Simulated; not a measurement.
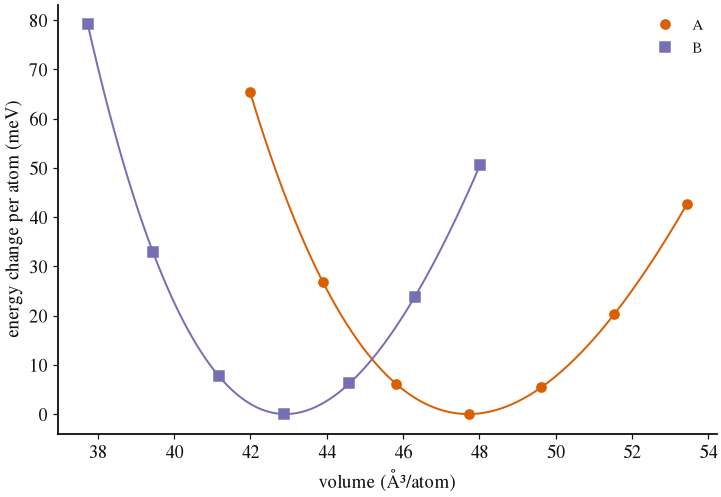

The figure compares two calculations of the energy against volume, each curve from its own zero. The first is for Te, space group Fd-3m (No. 227).

The cell holds 2 atoms.

Computed with an electronic-structure code: plane-wave DFT, scalar-relativistic PAW made under PBE with cores redone for the functional, no dispersion; the given relaxed cell is scaled uniformly, energy at zero smearing counts from the unscaled cell, pressure at the given Fermi-Dirac smearing is positive in compression. Level: LDA, no spin polarisation.

wave cutoff 420 eV; smearing width 0.1 eV; k mesh 9×9×9.

In the second, the level changes from LDA to revPBE, each curve being scaled from that level's own relaxed cell.

### Which of A and B is the second calculation, and what did the change do?

A. The equilibrium volume rises from 42.91 to 47.71 Å³/atom (+11 %) and the bulk modulus falls from 32.5 to 24.3 GPa (−25 %). As usual, the local density approximation binds more tightly than this gradient-corrected functional.

V0 and the bulk modulus come from third-order Birch–Murnaghan fits.

Cost: 14 timed runs behind this (inputs of 2 atoms) took 0.71 to 1.9 s of wall time each (median 1.1 s), on 2 threads of Arm Neoverse V2 (where recorded). Some hosts were shared, so the times are rough. The program was a development build.
